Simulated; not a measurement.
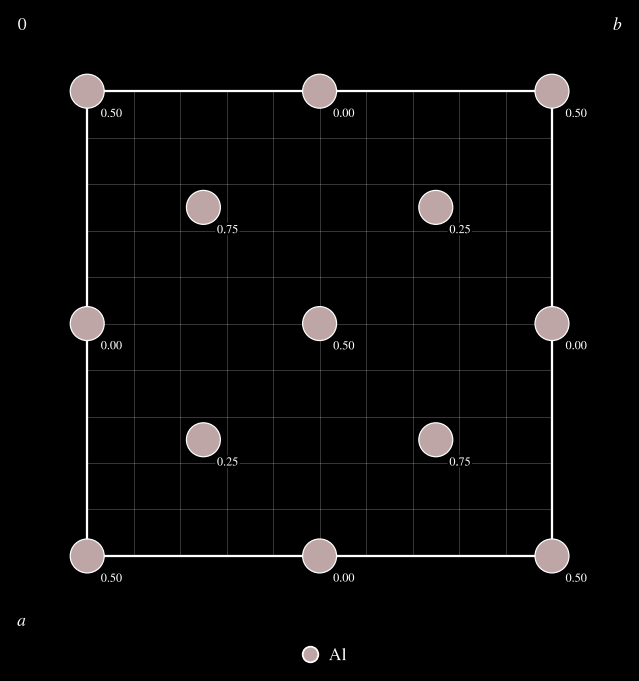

Plan of a unit cell projected along c (a down the page, b across); the numbers are heights as fractions of c, and atoms on the cell's edges are repeated. The grid marks tenths of a and b. Source: the input geometry of an electronic-structure calculation (not necessarily at equilibrium); the starting structure was generated, so it need not be a known form of this composition. Symmetry computed with spglib at a tolerance of 0.002 Å; standard conventional cell.

a = 5.995 Å, b = 5.995 Å, c = 5.995 Å, α = 90.00°, β = 90.00°, γ = 90.00°.

> What does the cell contain?

8 Al: Al, Z = 8.

> Which space group?

Fd-3m, No. 227, origin choice 1, face-centred cubic.

> Give the fractional coordinates of all atoms, to two places.

```csv
atom,x,y,z
Al,0.75,0.75,0.75
Al,0.00,0.50,0.00
Al,0.75,0.25,0.25
Al,0.00,0.00,0.50
Al,0.25,0.75,0.25
Al,0.50,0.50,0.50
Al,0.25,0.25,0.75
Al,0.50,0.00,0.00
```

Time and hardware: the run behind this (2 atoms in its input) needed 1.2 s of wall time on 2 threads of Arm Neoverse V1. The host was shared, so the time is rough. The program was a development build.
